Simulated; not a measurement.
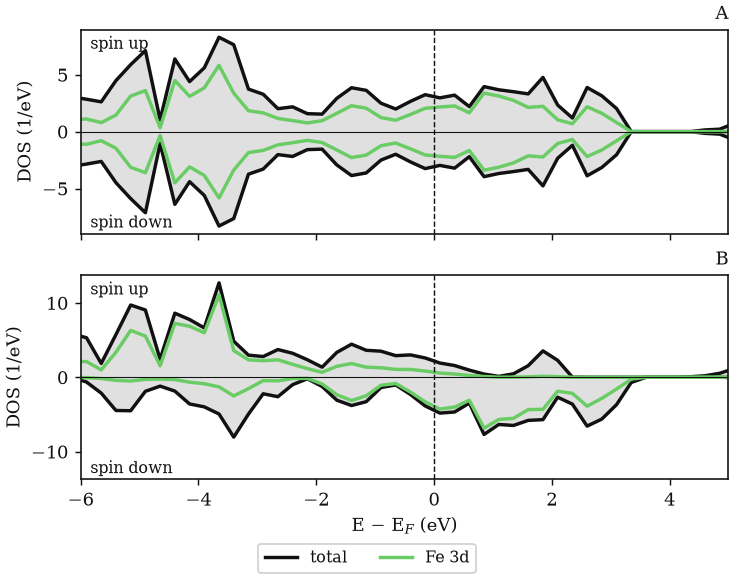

Spin-resolved densities of states of FeS, space group P6_3/mmc, 8 atoms in the cell, in two magnetic states on the same cell (spin down negative; each from its own Fermi level). DFT with r2SCAN, PAW plane waves, spin-polarised, 8×8×2 k mesh, 500 eV cutoff, Fermi-Dirac smearing of 0.1 eV.

### Which panel is which state: ferromagnetic and antiferromagnetic?

A is antiferromagnetic (net moment 0.0 μB, local moments 14.1 μB in all, metal); B is ferromagnetic (net moment 13.5 μB, local moments 14.0 μB in all, metal). Unequal spin channels mark a net moment; equal ones mean that moments cancel or are absent.

### Which of these states is lowest in energy?

The two lowest lie within 1 meV an atom, the antiferromagnetic one lower, which is too close to call at this level.

The structure was built from a prototype or by substitution, so it need not be a known phase.

Of two timed runs behind this (inputs of 8 atoms), the shorter took 2.1 min of wall time and the longer 3.3 min, on one thread (processor not recorded). The program was a development build.
